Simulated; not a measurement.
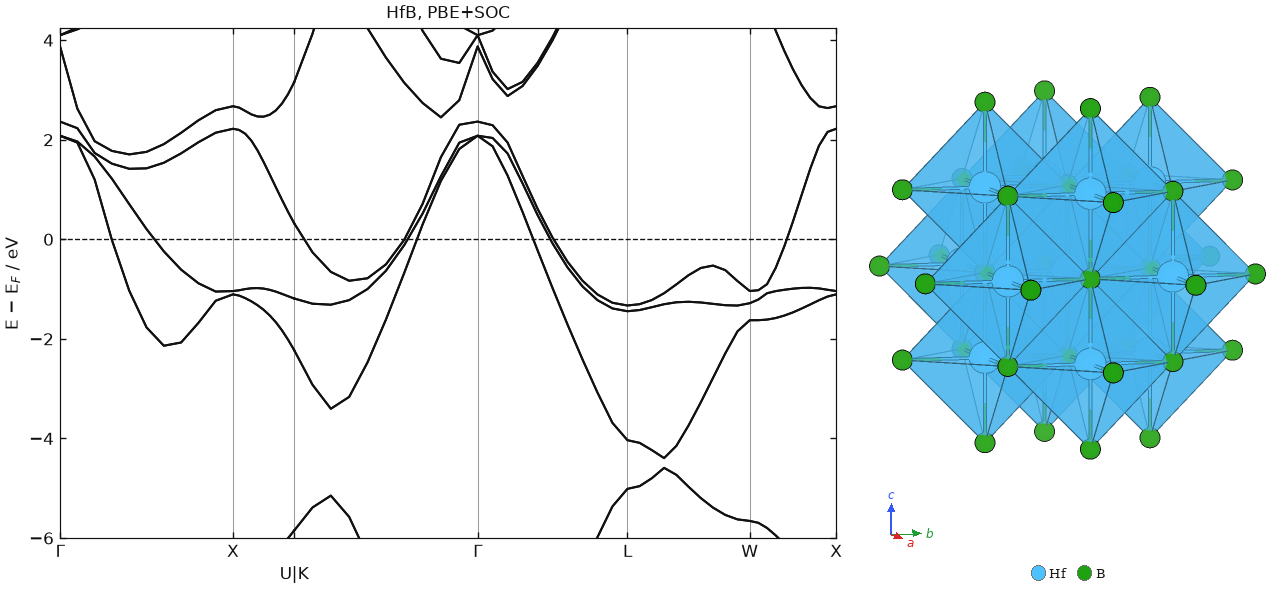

Band structure, beside the structure. Energies are counted from the Fermi level.

System: HfB, space group Fm-3m (No. 225), 2 atoms in the cell, rocksalt type.

```cif
data_structure
_symmetry_space_group_name_H-M 'Fm-3m'
_symmetry_Int_Tables_number 225
_cell_length_a 4.6200
_cell_length_b 4.6200
_cell_length_c 4.6200
_cell_angle_alpha 90.000
_cell_angle_beta 90.000
_cell_angle_gamma 90.000
_cell_volume 98.61
loop_
_atom_site_label
_atom_site_type_symbol
_atom_site_symmetry_multiplicity
_atom_site_Wyckoff_symbol
_atom_site_fract_x
_atom_site_fract_y
_atom_site_fract_z
_atom_site_occupancy
Hf1 Hf 4 b 0.50000 0.00000 0.00000 1
B1 B 4 a 0.00000 0.00000 0.00000 1
```

DFT PBE, spin-orbit coupling, plane waves, PAW, 10×10×10 k mesh, 420 eV cutoff, Gaussian smearing of 0.05 eV.

### Metal, semiconductor or insulator?

A metal: 6 spinor bands cross the Fermi level along this path (the two partners of a degenerate pair count as two).

### On which lines of the path do bands cross the Fermi level?

Bands cross the Fermi level on Γ–X, K–Γ, Γ–L and W–X, and not on X–U and L–W.

The cell is at 28 GPa in this functional.

The PBE single point with spin-orbit coupling behind this (2 atoms in its input) needed 25 s on 4 threads of AMD EPYC (Zen 3), with a peak memory of 0.6 GiB. Launch command: `dft run input.yaml --threads 4 --pin off --max-ram 9216MiB --backend cpu --events-out ev --progress --plain --runs-dir out`. The host was shared, so the time is rough. The program was a development build.
